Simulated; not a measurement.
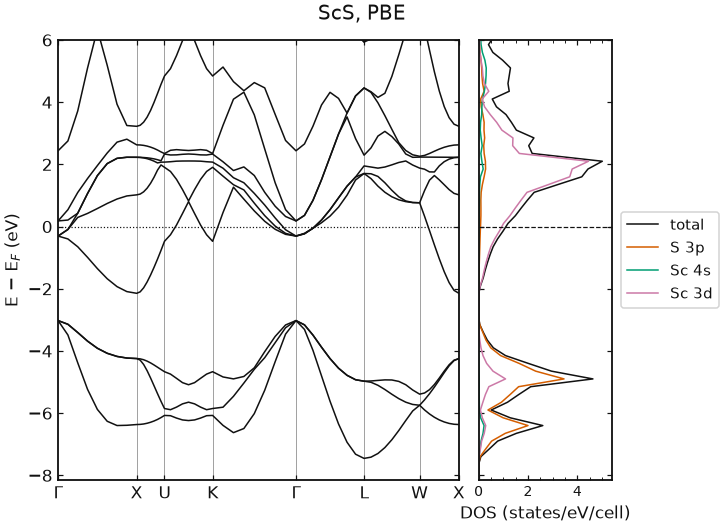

Figure made from data computed with an electronic-structure code.

Band structure and density of states. Energies are counted from the Fermi level. The path runs straight from each named point to the next. The partial curves are projected on Löwdin-orthogonalised atomic shells.

This input was run:

```
crystal:
  lattice:
    - [0.0, 2.60399, 2.60399]
    - [2.60399, 0.0, 2.60399]
    - [2.60399, 2.60399, 0.0]
  atoms:
    - { symbol: S, position: [0.5, 0.5, 0.5] }
    - { symbol: Sc, position: [0.0, 0.0, 0.0] }
  symmetry: { tolerance: 0.0003 }
kpoints:
  mp_grid: { grid: [11, 11, 11], shift: [0, 0, 0] }
  band_path:
    path:
      - [0.0, 0.0, 0.0]
      - [0.5, 0.0, 0.5]
      - [0.625, 0.25, 0.625]
      - [0.375, 0.375, 0.75]
      - [0.0, 0.0, 0.0]
      - [0.5, 0.5, 0.5]
      - [0.5, 0.25, 0.75]
      - [0.5, 0.0, 0.5]
    npoints: 8
magnetization:
  spin_polarized: false
scf:
  occupations: { method: fermi_dirac }
  lower_state_search: "off"
  max_iter: 200
hamiltonian:
  pseudopotentials: { kind: paw }
  xc: pbe
basis:
  ecutwfc: 420
  fft_grid_basis: typed
output:
  forces: true
  stress: true
  eigenvalues: true
  bader: true
  populations: true
  elf: true
  write_potential: true
  volumetric_format: npy
  dos:
    e_range: [-12, 8]
    de: 0.05
    projected: { site_lists: { S: [S], Sc: [Sc] } }
checkpoint:
  read: saved_state
```

### Does this material conduct, going by its bands?

A metal: 3 bands cross the Fermi level along this path.

### Which states dominate at the Fermi level?

By projected weight, the states within 0.3 eV of the Fermi level are Sc 3d almost alone.

The structure was built from a prototype or by substitution, so it need not be a known phase.

Cost: the run behind this (2 atoms in its input, 3 SCF iterations) took 12 s on one thread (processor not recorded). The program was a development build.
